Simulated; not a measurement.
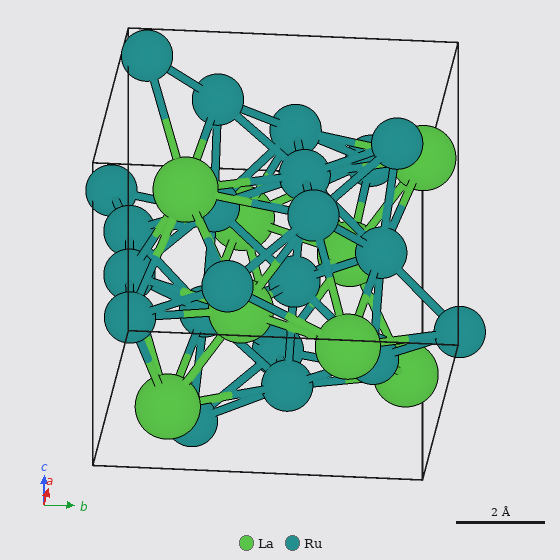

A ball-and-stick picture of a crystal structure, seen from a general direction. The lines enclose the supercell; boundary atoms appear with their images. The host is LaRu2, in a cell of 24 sites, and the cell is neutral.

### What imperfection does the supercell contain?

An interstitial ruthenium atom. It is bonded to six Ru and two La (about 2.6 Å to Ru, 2.4 Å to La).

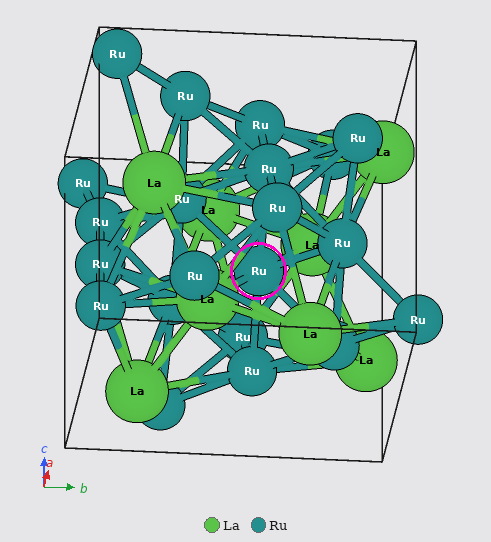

The same cell with a ring at the defect's site.

The atoms were relaxed in the host's cell with the program, DFT PBEsol, scalar-relativistic, plane waves, PAW.

Time and hardware: the PBEsol relaxation behind this (25 atoms in its input) took 10 min of wall time on 8 threads of Arm Neoverse V2, with a peak memory of 4.1 GiB. The machine was shared, and the program was a development build.
